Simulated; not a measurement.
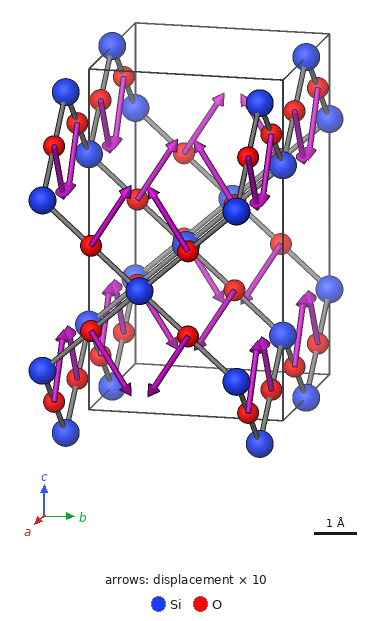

A relaxation of crystalline SiO$_{2}$ (a generated structure, set up in P4_2/mmc) (coarse preliminary run). The starting structure is drawn; purple arrows show the displacements (the part carried along by the change of the cell is left out), 10 times their true length.

A ball-and-stick model of the cell of the calculation, repeated 2 × 1 × 1 with one cell outlined, seen slightly off an axis.

Theory: DFT PBE, scalar-relativistic, plane waves, PAW. Settings: plane-wave cutoff 420 eV; k-point mesh 4 × 4 × 2; occupations gaussian; smearing width 0.1 eV; no spin polarisation; cell and atoms relaxed; force threshold 0.04 eV/Å; at most 70 steps.

Question: Describe the change and its energy.

Answer: Over 5 accepted moves (7 points after the start) the energy falls by 193 meV per atom. The largest force component goes from 3.5 to 0.0067 eV/Å. Pressure: 11.73 GPa at the start and 0.08 GPa at the end. At 2 points the geometry stayed and the basis and grid were re-selected for the new cell (energy shift of 5.5 meV per atom at most each time). The largest moves relative to the cell, 0.19 Å, are those of O atoms. Si stays in place. The drawn cell changes as follows: a = b 4.823 → 5.049 Å (+4.7 %), c 8.481 → 8.253 Å (−2.7 %); the volume changes by +6.6 %. Some distances before and after: O–Si 1.606 → 1.662 Å, O–Si 1.606 → 1.619 Å. Among the angles between lasting bonds that change: O–Si–O 97.4° → 114.7°, Si–O–Si 180.0° → 167.0°, O–Si–O 115.8° → 106.9°. The space group stays P4_2/mmc (No. 131).

Timing: the PBE cell relaxation behind this (12 atoms in its input) took 63 s of wall time on one thread of Intel Xeon Platinum 8259CL (Skylake/Cascade Lake), with a peak memory of 0.51 GiB. Launch command: `dft run input.yaml --threads 1 --pin off --max-ram 2560MiB --backend cpu --events-out ev --progress --plain --runs-dir out`. The host was shared, so the time is rough. The program was a development build.
